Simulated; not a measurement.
As (Fd-3m, No. 227): the geometry relaxed with DFT, PBE, plane waves (420 eV) with PAW, scalar-relativistic; the starting structure was generated, so it need not be a known form of this composition.

```cif
data_structure
_symmetry_space_group_name_H-M 'P 1'
_symmetry_Int_Tables_number 1
_cell_length_a 6.1161
_cell_length_b 6.1161
_cell_length_c 6.1161
_cell_angle_alpha 90.000
_cell_angle_beta 90.000
_cell_angle_gamma 90.000
_cell_volume 228.79
loop_
_atom_site_label
_atom_site_type_symbol
_atom_site_fract_x
_atom_site_fract_y
_atom_site_fract_z
_atom_site_occupancy
As1 As 0.75000 0.75000 0.75000 1
As2 As 0.00000 0.50000 0.00000 1
As3 As 0.75000 0.25000 0.25000 1
As4 As 0.00000 0.00000 0.50000 1
As5 As 0.25000 0.75000 0.25000 1
As6 As 0.50000 0.50000 0.50000 1
As7 As 0.25000 0.25000 0.75000 1
As8 As 0.50000 0.00000 0.00000 1
```

Question: What will a Z-contrast image along [001] show? Simulation: incoherent imaging, intensity Z^1.8 per atom, probe width 1.12 Å, thin sample. The probe carries 15 % of its weight in a tail 2.5 times as wide. Shot noise was added.

Answer: The columns repeat on a square net with a repeat of 2.16 Å (plane group p4mm). All columns are alike (As). The shortest distance between visible columns is 2.16 Å in projection. Along the beam the structure repeats every 6.12 Å (by the cell; the image doesn't show it).

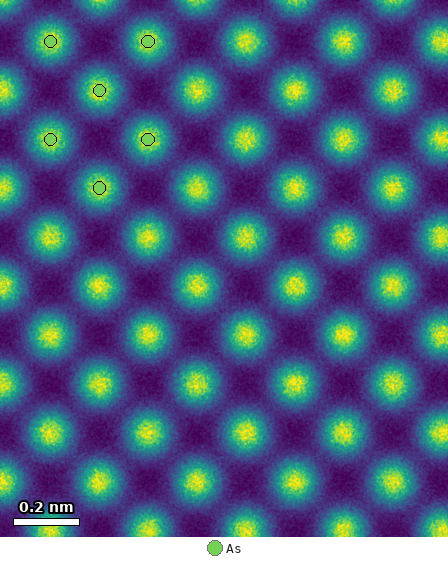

The simulated image, with the columns of the model marked in one corner.

Time and hardware: the PBE relaxation behind this (2 atoms in its input) took 13 s of wall time on one thread of Intel Xeon Platinum 8259CL (Skylake/Cascade Lake). The command was `dft run input.yaml --threads 1 --pin off --max-ram 3584MiB --backend cpu --events-out ev --progress --plain --runs-dir out`. The host was shared, so the time is rough. The program was a development build.
